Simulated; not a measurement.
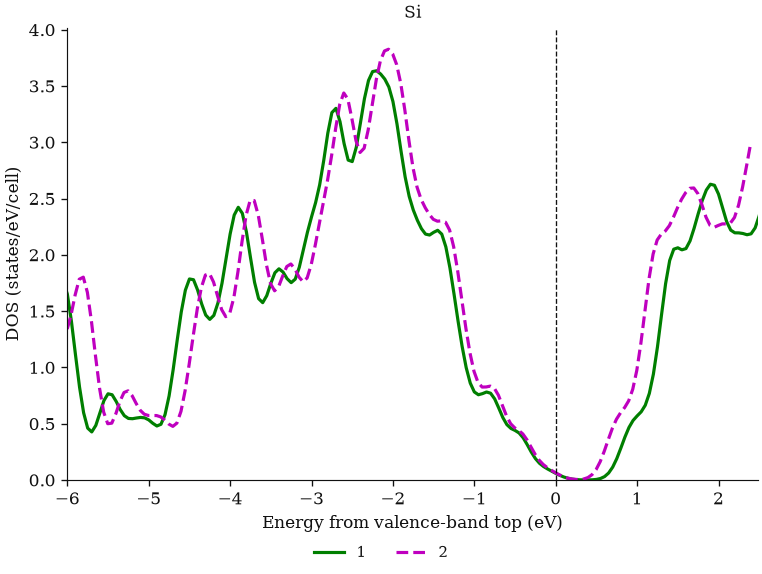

Total densities of states of Si, space group P6_3/mmc (No. 194), 4 atoms in the cell, lonsdaleite (2H) type, hydrostatic strain +3.0%, by two methods on the same cell. The curves are built from the levels of the k mesh with Gaussians 0.3 eV wide, which also blur the band edges. Each is counted from its own valence-band top.

Which curve is which? The methods: PBE, r2SCAN.

Answer. 1 is r2SCAN; 2 is PBE. r2SCAN gives a gap of 0.78 eV and PBE gives a gap of 0.60 eV.

Settings. r2SCAN: DFT, r2SCAN, plane waves, PAW, no spin polarisation, 12×12×4 k mesh, 500 eV cutoff. PBE: DFT, PBE, plane waves, PAW, no spin polarisation, 12×12×4 k mesh, 420 eV cutoff, Fermi-Dirac smearing of 0.02 eV.

Wall times with 4 atoms in the input: PBE single point, 1.5 s; r2SCAN single point, 3.6 s. They ran on 4 threads of Arm Neoverse V1. The times give a sense of scale, and aren't a controlled comparison. The hosts were shared, and the program was a development build.
